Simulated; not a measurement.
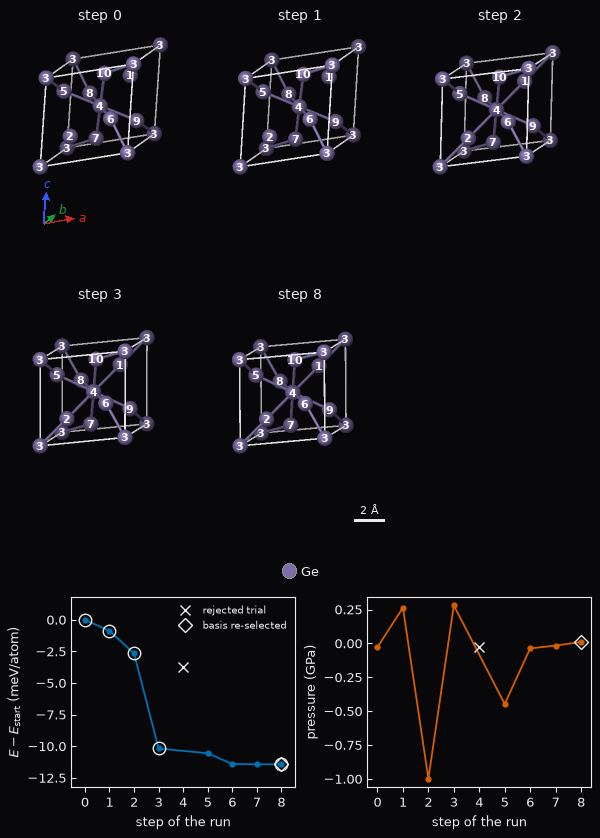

Frames of a relaxation of a crystal of Ge (a generated structure, set up in R-3c), marked on the history of the run. The picture is a ball-and-stick view of the cell of the calculation, seen slightly off an axis.

Computed with an electronic-structure code, DFT PBE, scalar-relativistic, plane waves, PAW. Set-up: plane-wave cutoff 420 eV; k-point mesh 6 × 6 × 6; occupations gaussian; smearing width 0.1 eV; no spin polarisation; cell and atoms relaxed; force threshold 0.01 eV/Å; at most 80 steps.

Describe the path.

The largest moves relative to the cell, 0.043 Å, are those of Ge5, Ge6, Ge7, Ge8, Ge9 and Ge10. Ge8 goes along [0 1 −1]. The volume changes by −3.6 %, with a = b = c 6.080 → 5.892 Å (−3.1 %), α 77.0° → 84.8°, β 77.0° → 84.8°, γ 77.0° → 84.8°. Among the contacts that change: Ge1–Ge3 3.171 → 2.774 Å, Ge1–Ge5 2.621 → 2.709 Å, Ge3–Ge10 2.691 → 2.777 Å. Bond angles that change, for instance: Ge5–Ge4–Ge6 105.6° → 109.5°, Ge5–Ge4–Ge8 74.4° → 70.5°, Ge3–Ge9–Ge4 128.8° → 125.9°. The space group stays R-3c (No. 167). The energy falls by 11.4 meV per atom in 6 accepted moves (8 points after the start). Largest force component: 0.0014 eV/Å at the start, 0.0012 eV/Å at the end. The pressure goes from −0.03 to 0.01 GPa. The line search rejected the trial step at point 4 of the run, counted from 0. At 1 point the geometry stayed and the basis and grid were re-selected for the new cell (energy shift of less than 0.05 meV per atom at most each time). Cost: 11 min on 1 thread of Intel(R) Xeon(R) Processor @ 2.50GHz (Skylake/Cascade Lake), with other jobs on the host, peak memory 0.73 GiB. Energy changes below include the shifts from bases selected anew. From step 0 to 1: volume −0.9 %, energy −0.9 meV per atom. From step 1 to 2: volume +0.6 %, energy −1.8 meV per atom. From step 2 to 3: volume −3.4 %, energy −7.5 meV per atom. From step 3 to 8: Ge atoms move most (0.03 Å), energy −1.3 meV per atom.

```csv
step,"E − E(0), meV/atom","largest force component, eV/Å","pressure, GPa","volume, Å³/atom",note
0,0.00,0.0014,-0.03,20.969,
1,-0.87,0.0049,0.26,20.781,
2,-2.66,0.0046,-1.00,20.912,
3,-10.17,0.0562,0.28,20.198,
4,-3.74,0.0724,-0.03,20.115,rejected
5,-10.55,0.0631,-0.45,20.398,
6,-11.40,0.0035,-0.04,20.212,
7,-11.42,0.0013,-0.02,20.216,
8,-11.43,0.0012,0.01,20.216,"same geometry, new basis"
```
